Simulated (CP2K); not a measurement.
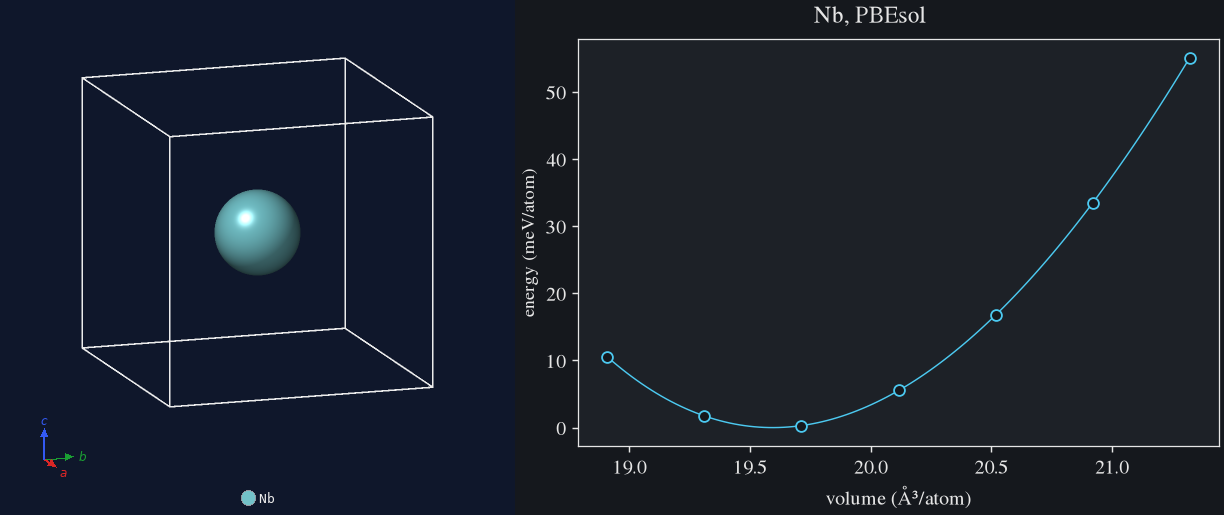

The picture above shows the energy against volume for Nb, space group Pm-3m (No. 221). The conventional cell is drawn beside the plot.

The given structure:
```cif
data_structure
_symmetry_space_group_name_H-M 'P 1'
_symmetry_Int_Tables_number 1
_cell_length_a 2.7196
_cell_length_b 2.7196
_cell_length_c 2.7196
_cell_angle_alpha 90.000
_cell_angle_beta 90.000
_cell_angle_gamma 90.000
_cell_volume 20.12
loop_
_atom_site_label
_atom_site_type_symbol
_atom_site_fract_x
_atom_site_fract_y
_atom_site_fract_z
_atom_site_occupancy
Nb1 Nb 0.50000 0.50000 0.50000 1
```

Computed with CP2K 2026.2: DFT in Gaussian orbitals with a plane-wave density, no spin polarisation; energies at scaled volumes of the given cell, shape and fractions fixed, counted from the fit's minimum, third-order Birch-Murnaghan fit. Level: PBEsol.

k mesh 10×10×10; occupations Fermi–Dirac; smearing width 0.05 eV; potentials GTH PBE with UZH TZVP basis; density cutoff 6123 eV; program settings ngrids 5, basis sets Nb TZVP-MOLOPT-PBE-GTH-q13, cutoff ry 450 Ry, rel cutoff ry 60 Ry.

From this curve and the settings, what does the calculation give for the pressure at the same points?

The pressure falls from 5.08 GPa at volume 18.91 Å³/atom to −9.54 GPa at 21.32 Å³/atom, and changes sign near 19.60 Å³/atom.

| volume (Å³/atom) | pressure (GPa) |
| --- | --- |
| 18.91 | 5.08 |
| 19.31 | 1.99 |
| 19.71 | −0.80 |
| 20.12 | −3.32 |
| 20.52 | −5.59 |
| 20.92 | −7.66 |
| 21.32 | −9.54 |

Cost: the PBEsol equation of state behind this took 4.3 min (wall time) on one thread of Arm Neoverse V2. The host was shared with other jobs.
